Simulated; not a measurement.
K₈Ta₈O₂₃H: several calculations on one system

**1. Relaxation**

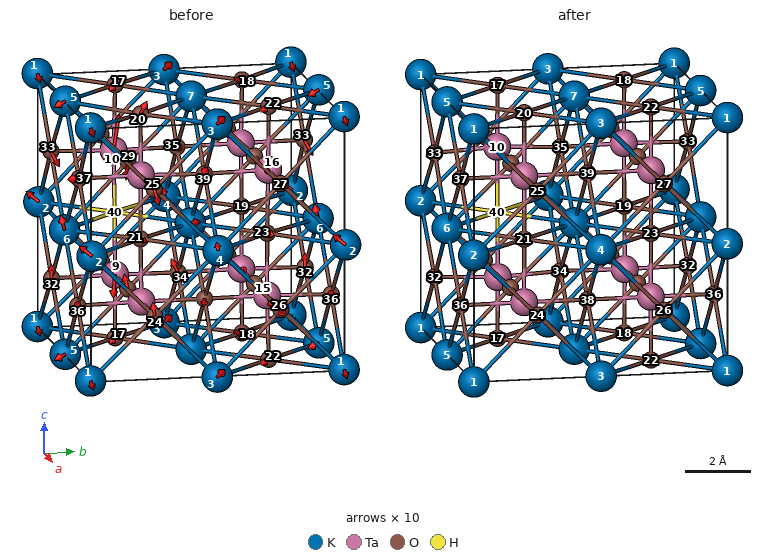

The structure of a defect cell of composition K8Ta8O23H (cell charge −1) before (left) and after (right) a relaxation, at one scale. The red arrows give the displacements, 10 times their true length.

The picture is a ball-and-stick view of the cell of the calculation, seen slightly off an axis.

The calculation used DFT, PBEsol, PAW, plane waves. Set-up: plane-wave cutoff 420 eV; k-point mesh 1 × 1 × 1; mesh shifted by (0.25, 0.25, 0.25); no spin polarisation; atoms relaxed in a fixed cell; force threshold 0.03 eV/Å; at most 80 steps.

Q: Describe what moved and what it gained.

A: The atom that moves furthest is a Ta atom (0.12 Å along [−1 1 3]). Largest moves by element: Ta 0.12 Å, O 0.07 Å, K 0.06 Å, H 0.01 Å. The lattice vectors keep their values. Among the contacts that change: O–Ta 2.056 → 1.932 Å, K–Ta 3.403 → 3.512 Å, H–Ta 1.947 → 2.054 Å, K–Ta 3.507 → 3.411 Å. Bond angles that change, for instance: O–Ta–O 87.0° → 93.3°, O–Ta–H 93.1° → 87.0°, K–O–Ta 87.2° → 92.1°. The energy falls by 0.701 eV per cell of the calculation in 4 geometry steps. The largest force component goes from 3.4 to 0.029 eV/Å.

Limits of the set-up: the periodic images lie only 8.0 Å apart, so the values are limited by the cell's size; the cell is charged, on a uniform background, and energies carry no finite-size correction.

**2. Relaxation**

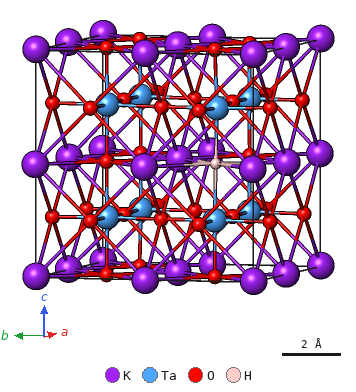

Starting structure of a defect cell of composition K$_{8}$Ta$_{8}$O$_{23}$H. The picture is a ball-and-stick view of the cell of the calculation, seen from a free direction.

Theory: DFT, PBEsol, PAW, plane waves.

Input file:
```yaml
crystal:
  lattice:
    - [7.970878, 0.000000, 0.000000]
    - [0.000000, 7.970878, 0.000000]
    - [0.000000, 0.000000, 7.970878]
  atoms:
    - { symbol: K, position: [0.000355, 0.998192, 0.004322] }
    - { symbol: K, position: [0.003553, 0.003472, 0.497583] }
    - { symbol: K, position: [0.003030, 0.497583, 0.997944] }
    - { symbol: K, position: [0.001103, 0.501665, 0.496859] }
    - { symbol: K, position: [0.500505, 0.003372, 0.002055] }
    - { symbol: K, position: [0.500502, 0.000324, 0.493610] }
    - { symbol: K, position: [0.499028, 0.500533, 0.999338] }
    - { symbol: K, position: [0.503162, 0.496226, 0.498773] }
    - { symbol: Ta, position: [0.246588, 0.252875, 0.250611], spin: 0.333 }
    - { symbol: Ta, position: [0.254886, 0.245418, 0.744133], spin: 0.333 }
    - { symbol: Ta, position: [0.252671, 0.749729, 0.252960] }
    - { symbol: Ta, position: [0.250317, 0.748215, 0.749718] }
    - { symbol: Ta, position: [0.752679, 0.250798, 0.253232] }
    - { symbol: Ta, position: [0.748187, 0.249592, 0.752020] }
    - { symbol: Ta, position: [0.746757, 0.747453, 0.254466] }
    - { symbol: Ta, position: [0.753090, 0.750628, 0.751937] }
    - { symbol: O, position: [0.248253, 0.252848, 0.001883] }
    - { symbol: O, position: [0.253006, 0.752608, 0.999510] }
    - { symbol: O, position: [0.250837, 0.751801, 0.498743] }
    - { symbol: O, position: [0.749837, 0.247656, 0.994298] }
    - { symbol: O, position: [0.749596, 0.247632, 0.500971] }
    - { symbol: O, position: [0.749802, 0.753657, 0.001791] }
    - { symbol: O, position: [0.747214, 0.747972, 0.500060] }
    - { symbol: O, position: [0.003442, 0.250754, 0.248592] }
    - { symbol: O, position: [0.000179, 0.249544, 0.750786] }
    - { symbol: O, position: [0.002784, 0.748642, 0.252944] }
    - { symbol: O, position: [0.999094, 0.748087, 0.750413] }
    - { symbol: O, position: [0.501036, 0.249676, 0.249439] }
    - { symbol: O, position: [0.502558, 0.250465, 0.753865] }
    - { symbol: O, position: [0.501830, 0.748817, 0.247918] }
    - { symbol: O, position: [0.501215, 0.749121, 0.752075] }
    - { symbol: O, position: [0.253225, 0.001273, 0.248926] }
    - { symbol: O, position: [0.249731, 0.999013, 0.750891] }
    - { symbol: O, position: [0.251525, 0.500649, 0.249794] }
    - { symbol: O, position: [0.246770, 0.497101, 0.745063] }
    - { symbol: O, position: [0.754403, 0.999300, 0.249276] }
    - { symbol: O, position: [0.747561, 0.005618, 0.749566] }
    - { symbol: O, position: [0.751455, 0.500179, 0.253142] }
    - { symbol: O, position: [0.748083, 0.500491, 0.746276] }
    - { symbol: H, position: [0.251151, 0.250040, 0.499982], spin: 0.333 }
  symmetry: { detect: false }
kpoints:
  mp_grid: { grid: [1, 1, 1], shift: [0.25, 0.25, 0.25] }
hamiltonian:
  xc: pbesol
magnetization:
  spin_polarized: true
scf:
  occupations: { method: fermi_dirac, width: 0.01 }
relax:
  f_tol: 0.03
  max_steps: 80
  escape_saddle: false
  adjacent_minimum: "off"
output:
  forces: true
  eigenvalues: true
  populations: true
```

Launched with:
```bash
dft run in.yaml --threads 8 --pin off --max-ram 118750MiB --runs-dir r --events-out ev --progress --plain --backend cuda --devices 0, --max-vram 170GiB
```

Q: Where does the relaxation end?

A: Over 6 geometry steps the energy falls by 0.748 eV per cell of the calculation. The largest force component goes from 3.5 to 0.012 eV/Å. The atom that moves furthest is Ta10 (0.12 Å roughly along [−1 1 3]). By element the largest moves are Ta 0.12 Å, O 0.08 Å, K 0.06 Å, H 0.01 Å. The lattice vectors keep their values. Some distances before and after: Ta10–O17 2.056 → 1.931 Å, Ta10–H40 1.947 → 2.054 Å, K2–Ta9 3.403 → 3.510 Å, K4–Ta9 3.408 → 3.504 Å. Bond angles that change, for instance: O17–Ta10–O25 87.0° → 93.4°, O29–Ta10–H40 93.1° → 86.9°, K6–O29–Ta10 87.2° → 92.4°. The run took 6.9 s on 1 × NVIDIA GB200 with 8 threads of Arm Neoverse-V2, peak memory 1.7 GiB.

Final geometry:

```
K Ta O H
1.0
     7.97088    0.00000    0.00000
     0.00000    7.97088    0.00000
     0.00000    0.00000    7.97088
K Ta O H
8 8 23 1
Direct
  0.99971 0.99887 0.00003
  0.99971 0.99890 0.50029
  0.99847 0.50225 0.99992
  0.99899 0.50175 0.49992
  0.50312 0.99761 0.99987
  0.50261 0.99812 0.49987
  0.50189 0.50101 0.99977
  0.50186 0.50102 0.49951
  0.25201 0.25123 0.24215
  0.24948 0.24869 0.75768
  0.25032 0.75202 0.25088
  0.25125 0.74789 0.74896
  0.75278 0.24935 0.25087
  0.74875 0.25036 0.74894
  0.75042 0.74944 0.24991
  0.75115 0.75027 0.74997
  0.25093 0.24975 0.99993
  0.25088 0.75024 0.99988
  0.25072 0.74976 0.49988
  0.75070 0.24983 0.99989
  0.75087 0.25014 0.49989
  0.75070 0.75012 0.99983
  0.75085 0.74982 0.49983
  0.00265 0.24985 0.25473
  0.00328 0.25148 0.74436
  0.00050 0.74998 0.24958
  0.00110 0.75048 0.75023
  0.49826 0.24859 0.25575
  0.49890 0.25014 0.74488
  0.50049 0.74950 0.24957
  0.50109 0.75003 0.74994
  0.25056 0.00192 0.25507
  0.25230 0.00249 0.74395
  0.24930 0.49753 0.25541
  0.25103 0.49810 0.74526
  0.75080 0.99970 0.24979
  0.75130 0.00028 0.75000
  0.75034 0.49970 0.24938
  0.75080 0.50029 0.75020
  0.25014 0.25049 0.49995
```

The end point in the same view:

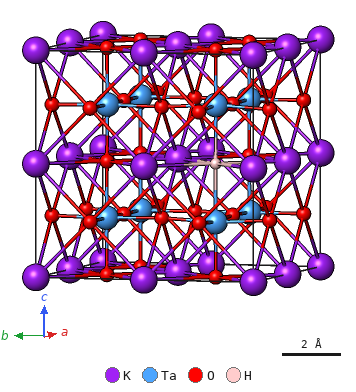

Limits of the set-up: the periodic images lie only 8.0 Å apart, so the values are limited by the cell's size.

**3. Defect**

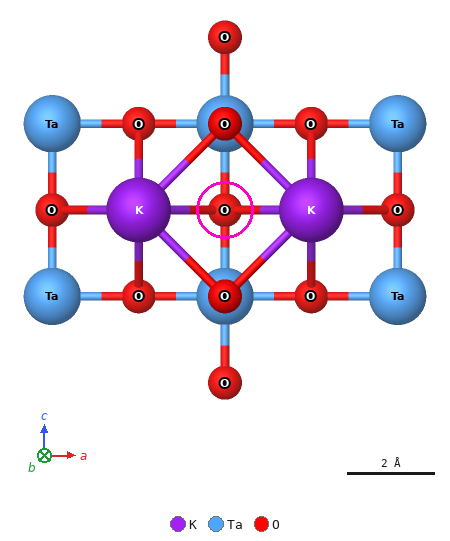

Perfect KTaO3. Style: ball-and-stick. Shown: the atoms within 4.6 Å of one point, in a slice 4.2 Å thick across the line of sight, along the b axis.

The calculation used an electronic-structure code, DFT, PBEsol, PAW, plane waves. (plane-wave cutoff 420 eV; k-point mesh 1 × 1 × 1; mesh shifted by (0.25, 0.25, 0.25); no spin polarisation) Fermi-Dirac smearing of 0.01 eV. A uniform background neutralises the charged cell. The axes drawn are those of the host's conventional cell.

An oxygen atom is replaced by hydrogen at the ringed place, in charge state +1. The supercell has 40 sites, and the atoms are relaxed at the host's cell.

Predict the relaxed surroundings of the defect.

Answer. In the host the O atom has 2 Ta at 1.99 Å; the H atom ends with 2 Ta at 2.06 Å. Of the host's atoms, a tantalum atom moves furthest from its site, by 0.07 Å.

The relaxed defect, seen from the same direction:

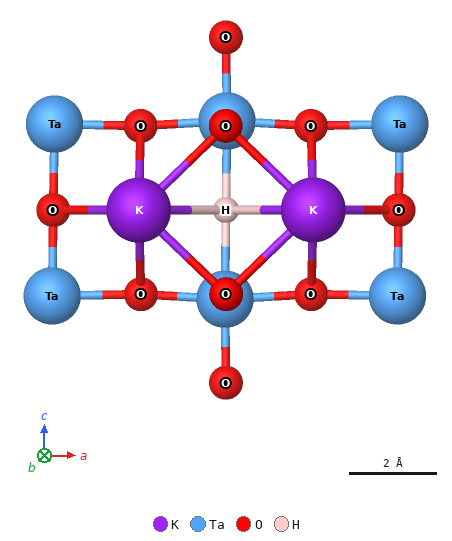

Limits of the set-up: the periodic images lie only 8.0 Å apart, so the values are limited by the cell's size; the cell is charged, on a uniform background, and energies carry no finite-size correction.

**4. Defect**

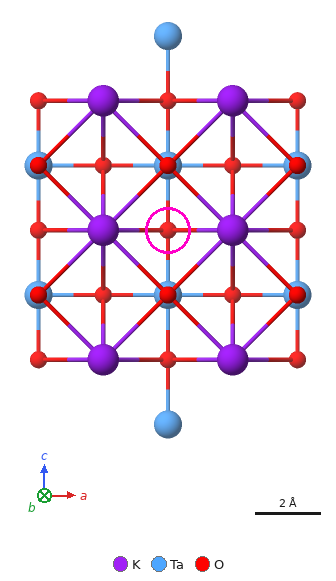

Perfect KTaO3. The picture is a ball-and-stick view of the atoms within 6.0 Å of one point, in a slice 5.0 Å thick across the line of sight, seen along the b axis.

Method: DFT, PBEsol, PAW, plane waves. Set-up: plane-wave cutoff 420 eV; k-point mesh 1 × 1 × 1; mesh shifted by (0.25, 0.25, 0.25); no spin polarisation. Fermi-Dirac smearing of 0.01 eV. A uniform background neutralises the charged cell. The axes drawn are those of the host's conventional cell.

An oxygen atom is replaced by hydrogen at the ringed place, in charge state −1. The supercell has 40 sites, and the atoms are relaxed at the host's cell.

How do the neighbours respond?

Answer. In the host the O atom has 2 Ta at 1.99 Å; the H atom ends with 2 Ta at 2.05 Å. Of the host's atoms, a tantalum atom moves furthest from its site, by 0.06 Å.

The relaxed defect, seen from the same direction:

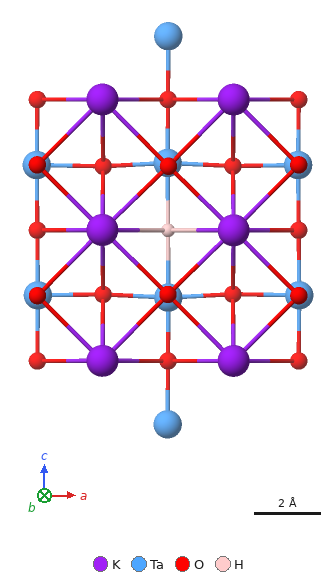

Limits of the set-up: the periodic images lie only 8.0 Å apart, so the values are limited by the cell's size; the cell is charged, on a uniform background, and energies carry no finite-size correction.
